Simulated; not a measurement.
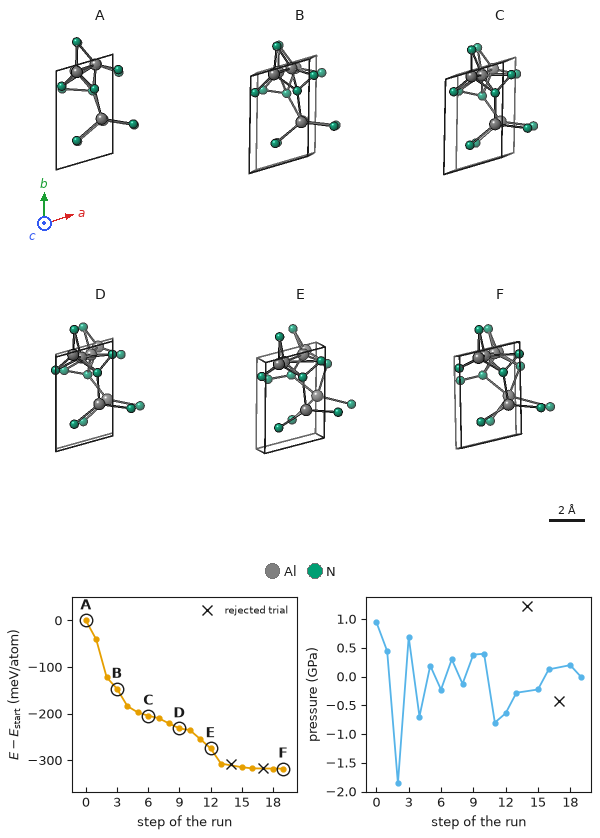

Frames of a relaxation of solid AlN (a generated structure, set up in P1) (coarse preliminary run), marked on the history of the run. The picture is a ball-and-stick view of the cell of the calculation, seen along the c axis.

Computed with an electronic-structure code, DFT PBE, scalar-relativistic, plane waves, PAW.

Input file:
```yaml
crystal:
  lattice:
    - [-3.4363095565, -0.0288735871, -0.3341304031]
    - [-1.6655002943, 5.505577857, -0.2261982018]
    - [0.1639370399, 0.1045841705, -9.6790512273]
  atoms:
    - { symbol: Al, position: [0.3662235223, 0.9274516779, 0.8721406672] }
    - { symbol: Al, position: [0.3433608525, 0.942307605, 0.3791298814] }
    - { symbol: Al, position: [0.6945867583, 0.9497265798, 0.6162571878] }
    - { symbol: Al, position: [0.7028998246, 0.9491596357, 0.1105723825] }
    - { symbol: Al, position: [0.8033131164, 0.381595114, 0.7491082797] }
    - { symbol: Al, position: [0.8224722647, 0.3656572678, 0.2505142013] }
    - { symbol: "N", position: [0.6774260916, 0.7052884147, 0.760709799] }
    - { symbol: "N", position: [0.6435165085, 0.6913298981, 0.2495046051] }
    - { symbol: "N", position: [0.0991106481, 0.8295923136, 0.7542184728] }
    - { symbol: "N", position: [0.1055208198, 0.8013212059, 0.2523772205] }
    - { symbol: "N", position: [0.3626291114, 0.2345216668, 0.7499128304] }
    - { symbol: "N", position: [0.3789404819, 0.2220486206, 0.2555544723] }
basis:
  ecutwfc: 420
kpoints:
  mp_grid: { grid: [6, 6, 2] }
hamiltonian:
  xc: pbe
scf:
  occupations: { method: gaussian, width: 0.2 }
  lower_state_search: "off"
output:
  forces: true
  stress: true
  eigenvalues: true
relax:
  adjacent_minimum: "off"
  f_tol: 0.025
  max_steps: 60
  cell: { stress_tol: 0.25 }
```

Command:
```bash
dft run input.yaml --threads 1 --pin off --max-ram 2560MiB --backend cpu --events-out ev --progress --plain --runs-dir out
```

Q: What happens along the run?

A: The run was cut off at its time limit before the relaxation converged, so the last structure is only a point on the way. Over 17 accepted moves (19 points after the start) the energy falls by 318 meV per atom. The largest force component goes from 3.7 to 0.038 eV/Å. The pressure goes from 0.94 to −0.01 GPa. The line search rejected the trial steps at points 14, 17 of the run, counted from 0. The largest move relative to the cell is that of Al2, 1.04 Å roughly along +a. Largest moves by element: Al 1.04 Å, N 0.69 Å. The volume changes by −0.3 %, with a 3.453 → 3.616 Å (+4.7 %), b 5.756 → 5.379 Å (−6.6 %), c 9.681 → 9.744 Å (+0.7 %), α 87.4° → 86.9°, β 85.4° → 82.1°, γ 73.5° → 77.6°. Near-neighbour distances that change, for instance: Al6–N10 2.940 → 1.875 Å, Al2–N10 1.862 → 2.892 Å, Al2–N10 (another image) 2.730 → 1.971 Å, Al3–N9 2.603 → 1.914 Å. New near contacts form: Al6–N10 (2.94 → 1.88 Å), N7–N9 (1.79 → 1.42 Å). Near contacts open: Al2–N10 (1.86 → 2.89 Å). Bond angles that change, for instance: Al2–N8–N10 59.4° → 123.6°, Al1–Al3–Al2 126.8° → 176.4°, Al3–Al2–Al4 126.4° → 172.3°. The space group stays P1 (No. 1). From step 0 to 3: N8 moves most (0.41 Å), volume +2.2 %, energy −147 meV per atom. From step 3 to 6: Al3 moves most (0.42 Å), volume −2.0 %, energy −57.5 meV per atom. From step 6 to 9: Al atoms move most (0.41 Å), volume −4.6 %, energy −27.3 meV per atom. From step 9 to 12: Al atoms move most (0.45 Å), volume +3.5 %, energy −42.7 meV per atom. From step 12 to 19: Al6 moves most (0.43 Å), volume +0.9 %, energy −43.6 meV per atom.

```csv
step,"E − E(0), meV/atom","largest force component, eV/Å","pressure, GPa","volume, Å³/atom",note
0,0.00,3.6523,0.94,15.322,
1,-40.87,2.6667,0.44,15.301,
2,-121.78,2.0133,-1.86,15.698,
3,-146.86,3.8659,0.69,15.652,
4,-183.90,0.4476,-0.70,15.521,
5,-197.30,0.3194,0.19,15.407,
6,-204.39,0.5471,-0.23,15.340,
7,-209.66,0.4737,0.30,15.140,
8,-221.00,0.2947,-0.13,14.917,
9,-231.70,0.6124,0.38,14.632,
10,-235.18,0.9252,0.40,14.610,
11,-254.38,1.3079,-0.80,15.095,
12,-274.36,2.0053,-0.64,15.143,
13,-307.18,0.5777,-0.28,15.152,
14,-307.48,0.8566,1.23,15.006,rejected
15,-314.86,0.1921,-0.23,15.170,
16,-317.43,0.1208,0.12,15.208,
17,-316.98,0.2083,-0.43,15.354,rejected
18,-317.88,0.0709,0.20,15.230,
19,-317.96,0.0380,-0.01,15.272,
```

The PBE cell relaxation behind this (12 atoms in its input) was stopped at its time limit after 9.6 min of wall time on one thread of Arm Neoverse V1, with a peak memory of 0.48 GiB. The host was shared, so the time is rough. The program was a development build.
